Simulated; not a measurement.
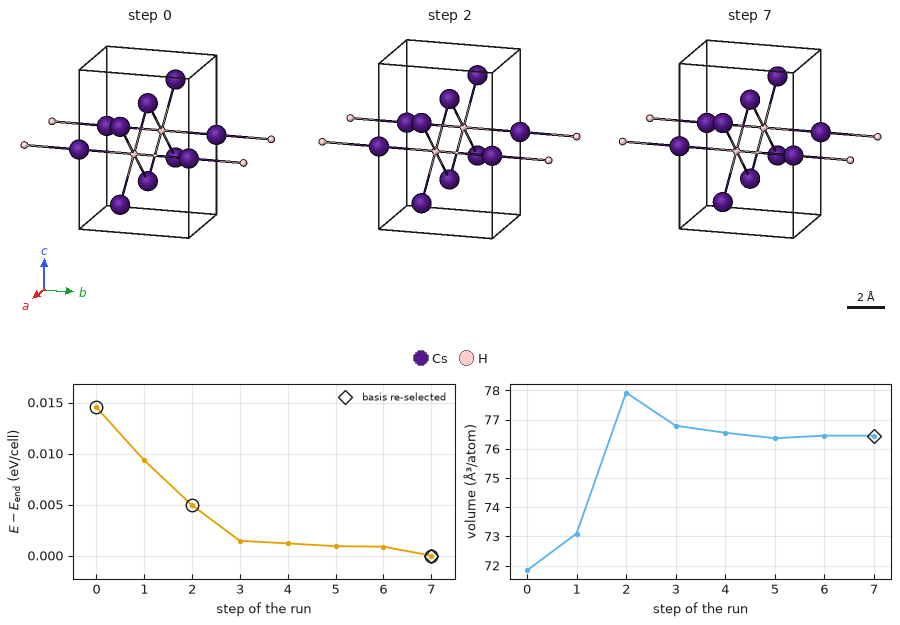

Frames of a relaxation of crystalline Cs3H (a generated structure, set up in Pmmm), marked on the history of the run. A ball-and-stick model of the cell of the calculation, seen slightly off an axis.

The calculation used an electronic-structure code, DFT PBE, scalar-relativistic, plane waves, PAW. Set-up: plane-wave cutoff 420 eV; k-point mesh 10 × 8 × 6; occupations gaussian; smearing width 0.1 eV; no spin polarisation; cell and atoms relaxed; force threshold 0.01 eV/Å; at most 80 steps.

**Describe the path.**

The largest moves relative to the cell, 0.053 Å, are those of Cs atoms. H stays in place. Cell: a 5.103 → 5.038 Å (−1.3 %), b 6.254 → 6.498 Å (+3.9 %), c 9.003 → 9.343 Å (+3.8 %). Volume +6.4 %. Some distances before and after: Cs–H 3.127 → 3.249 Å, Cs–H 3.371 → 3.366 Å. The space group stays Pmmm (No. 47). The energy falls by 14.5 meV per cell of the calculation in 6 accepted moves (7 points after the start). The largest force component goes from 0.012 to 0.00099 eV/Å. The pressure goes from 0.16 to 0.01 GPa. At 1 point the geometry stayed and the basis and grid were re-selected for the new cell (energy shift of 0.9 meV per cell of the calculation at most each time). Energy changes below include the shifts from bases selected anew. From step 0 to 2: Cs atoms move most (0.02 Å), volume +8.5 %, energy −9.6 meV per cell of the calculation. From step 2 to 7: Cs atoms move most (0.03 Å), volume −1.9 %, energy −4.9 meV per cell of the calculation.

```csv
step,"E − E(0), meV/atom","largest force component, eV/Å","pressure, GPa","volume, Å³/atom",note
0,0.00,0.0117,0.16,71.834,
1,-1.30,0.0146,0.12,73.099,
2,-2.40,0.0395,-0.07,77.926,
3,-3.27,0.0032,-0.01,76.792,
4,-3.33,0.0041,0.00,76.551,
5,-3.40,0.0008,0.01,76.364,
6,-3.41,0.0010,0.00,76.452,
7,-3.63,0.0010,0.01,76.452,"same geometry, new basis"
```

Run time: the PBE cell relaxation behind this (4 atoms in its input) took 3.4 min of wall time on one thread of Intel Xeon 6975P-C (Granite Rapids), with a peak memory of 0.9 GiB. Launch command: `dft run input.yaml --threads 1 --pin off --max-ram 2560MiB --backend cpu --events-out ev --progress --plain --runs-dir out`. The host was shared, and the program was a development build.
